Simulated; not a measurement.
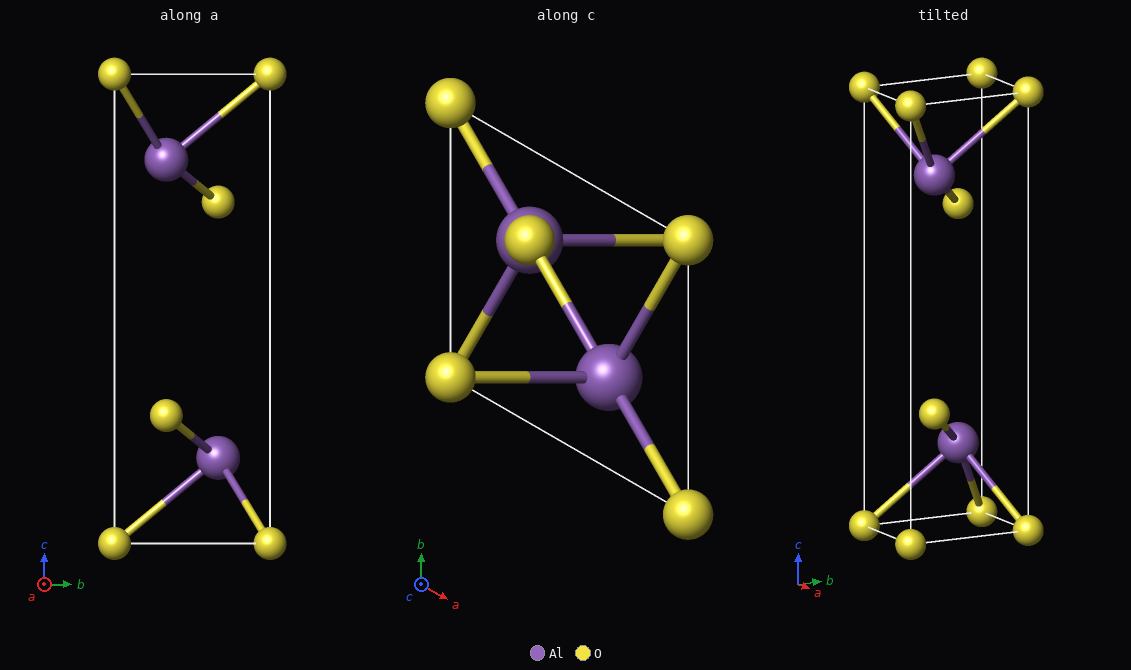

Crystal structure, ball-and-stick style, seen along the a axis, along the c axis and slightly off an axis. The conventional unit cell is drawn as a box.

Cell constants: a = 2.888 Å, b = 2.888 Å, c = 7.547 Å, α = 90.00°, β = 90.00°, γ = 120.00°.

What is the chemical formula?

Answer. Al₂O₃. The cell holds 2 Al, 3 O, counting shared atoms by their share.

What space-group symmetry does the structure have?

Answer. P-3m1 (No. 164), with Al on 2d, O on 1a and O on 2d.

Describe the bonded network.

Answer. The contacts within bonding distance build Al2O3 layers parallel to (001).

The structure was taken from a textbook structure type filled with these elements (whether it is the usual form wasn't checked). The geometry was optimised with DFT PBE, scalar-relativistic, plane waves, PAW.

Run time: the PBE cell relaxation behind this (5 atoms in its input) took 32 s (wall time) on one thread of Intel Xeon 6975P-C (Granite Rapids), with a peak memory of 0.38 GiB. The host was shared, and the program was a development build.
